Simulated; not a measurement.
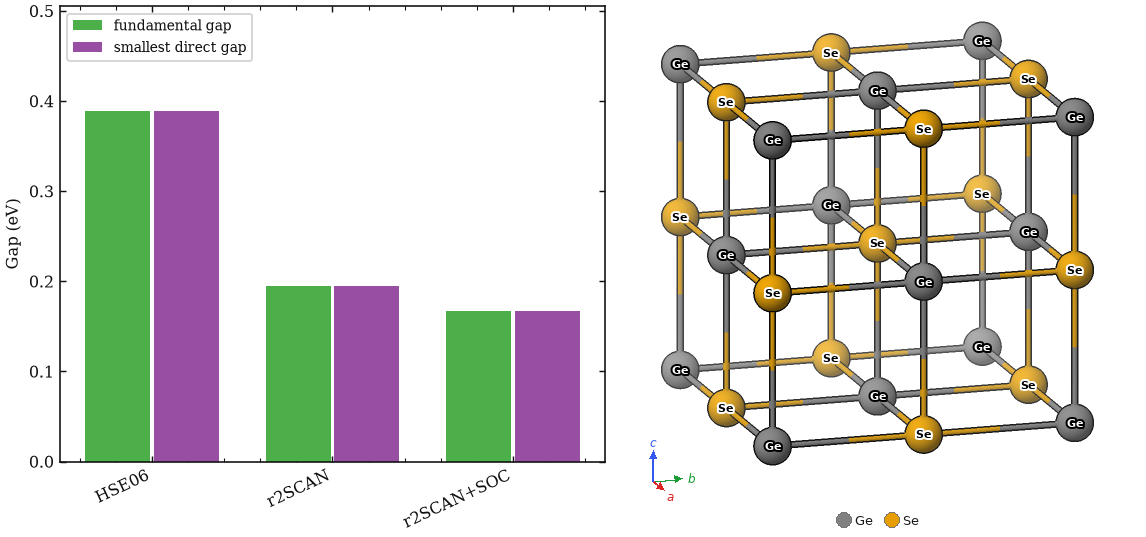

Gaps of GeSe, space group Fm-3m (No. 225), 2 atoms in the cell, rocksalt type, hydrostatic strain +2.0%, at several levels of theory on one cell (plane waves and PAW; edges over the mesh and the special points).

### How does the gap depend on the level, and does its kind change?

In rising order: r2SCAN+SOC 0.17 eV, r2SCAN 0.19 eV and HSE06 0.39 eV. It is direct at every level.

Cost: 3 timed runs behind this needed 1.9 to 37 s of wall time each, on 2 threads of AMD EPYC 7R13 (Zen 3), plus one NVIDIA H100 GPU for 2 of the runs. Shared hosts; development build.
